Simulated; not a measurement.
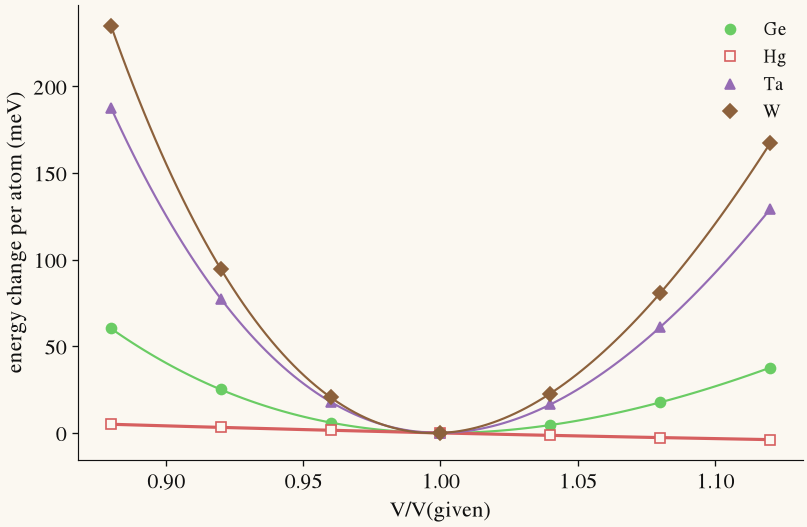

The plot gives the computed energy change per atom against V/V(given), with one curve for each element, for Ge, Hg, Ta and W (all in space group Fm-3m (No. 225)).

How it was computed, with an electronic-structure code: plane-wave DFT, scalar-relativistic PAW made under PBE with cores redone for the functional, no dispersion; the given relaxed cell is scaled uniformly, energy at zero smearing counts from the unscaled cell, pressure at the given Fermi-Dirac smearing is positive in compression. Level: BLYP, no spin polarisation.

- wave cutoff: 420 eV
- smearing width: 0.1 eV

Settings that differ: Ge: k mesh 14×14×14; Hg: k mesh 7×7×7; Ta: k mesh 14×14×14; W: k mesh 15×15×15; V(given) differs: Ge 21.83 Å³/atom, Hg 153.87 Å³/atom, Ta 19.39 Å³/atom, W 17.02 Å³/atom.

Give the values behind the plot as a table.

Ge:
```
V/V(given)  energy change per atom (meV)
      0.88                         60.33
      0.92                         25.08
      0.96                          5.98
      1.00                          0.00
      1.04                          4.57
      1.08                         17.67
      1.12                         37.65
```

Hg:
```
V/V(given)  energy change per atom (meV)
      0.88                          5.01
      0.92                          3.20
      0.96                          1.54
      1.00                          0.00
      1.04                         -1.40
      1.08                         -2.68
      1.12                         -3.86
```

Ta:
```
V/V(given)  energy change per atom (meV)
      0.88                           188
      0.92                            78
      0.96                            18
      1.00                             0
      1.04                            16
      1.08                            61
      1.12                           129
```

W:
```
V/V(given)  energy change per atom (meV)
      0.88                           235
      0.92                            95
      0.96                            21
      1.00                             0
      1.04                            23
      1.08                            81
      1.12                           167
```

Limits of the calculation: no dispersion: the cell expands far past the measured one (Hg); the volumes run don't bracket the minimum of the energy, so any equilibrium value is extrapolated (Hg).

Time and hardware: 28 timed runs behind this (BLYP equation of state) took 0.84 to 1.6 s of wall time each (median 1.1 s), on 2 threads of Arm Neoverse V1 or Intel Xeon Platinum 8259CL (Skylake/Cascade Lake), where recorded. Some hosts were shared with other jobs. The program was a development build.
